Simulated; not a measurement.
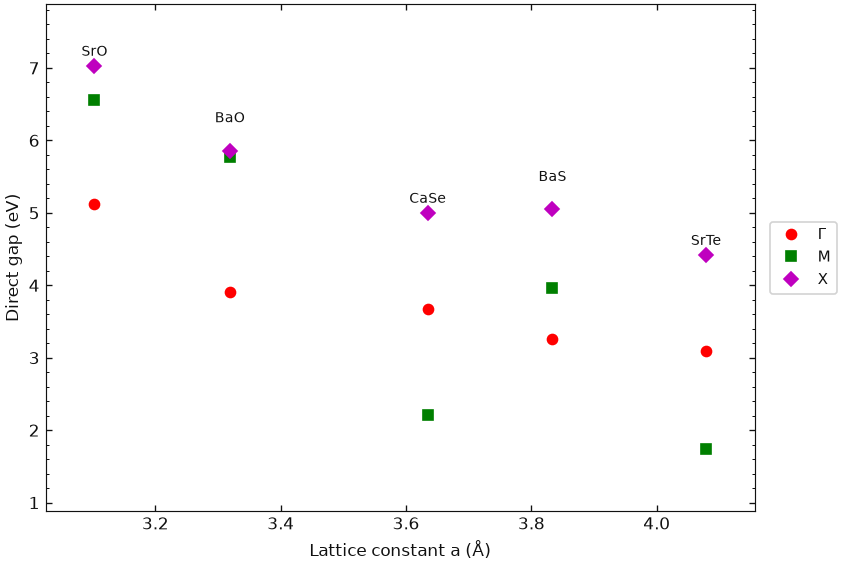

Direct gap at each named k point, for five CsCl-type crystals against the lattice constant, each in a cell relaxed with r2SCAN. All by the program with PBE0, without spin-orbit coupling, no moments; potentials: built-in PAW set.

**Does the value at Γ follow the lattice constant?**

Loosely: it tends to fall by about 1.9 eV per Å (correlation −0.92). More than one element changes from compound to compound, so size isn't the only cause. The lowest value is 3.09 eV (SrTe) and the highest 5.13 eV (SrO).

| compound | a (Å) | k mesh | Γ (eV) | M (eV) | X (eV) | smallest gap found (eV) |
| --- | --- | --- | --- | --- | --- | --- |
| SrO | 3.103 | 6×6×6 | 5.13 | 6.55 | 7.03 | 5.06 |
| BaO | 3.319 | 6×6×6 | 3.91 | 5.78 | 5.86 | 3.91 |
| CaSe | 3.635 | 6×6×6 | 3.67 | 2.21 | 5.00 | 2.21 |
| BaS | 3.834 | 4×4×4 | 3.25 | 3.96 | 5.05 | 3.15 |
| SrTe | 4.079 | 4×4×4 | 3.09 | 1.73 | 4.42 | 1.73 |

The PAW data sets were made with another functional. Spin-orbit coupling is left out, which matters for Ba, Te and Se. SrO, BaO, BaS and SrTe: the k mesh is thin for exact exchange. The usual form of SrO is rocksalt. The usual form of BaO is rocksalt. The usual form of CaSe is rocksalt. The usual form of BaS is rocksalt. The usual form of SrTe is rocksalt. In SrO and BaS the smallest gap is indirect or lies off these points.

Time and hardware: 5 timed runs behind this (PBE0 single point; inputs of 2 atoms) needed 15 s to 4.3 min of wall time each (median 36 s), on 2 threads of various Arm Neoverse processors (where recorded). Launch command: `dft run input.yaml --threads 2 --pin off --max-ram 2211MiB --backend cpu --events-out ev --progress --plain --runs-dir out`. Some hosts were shared, so the times are rough. The program was a development build.
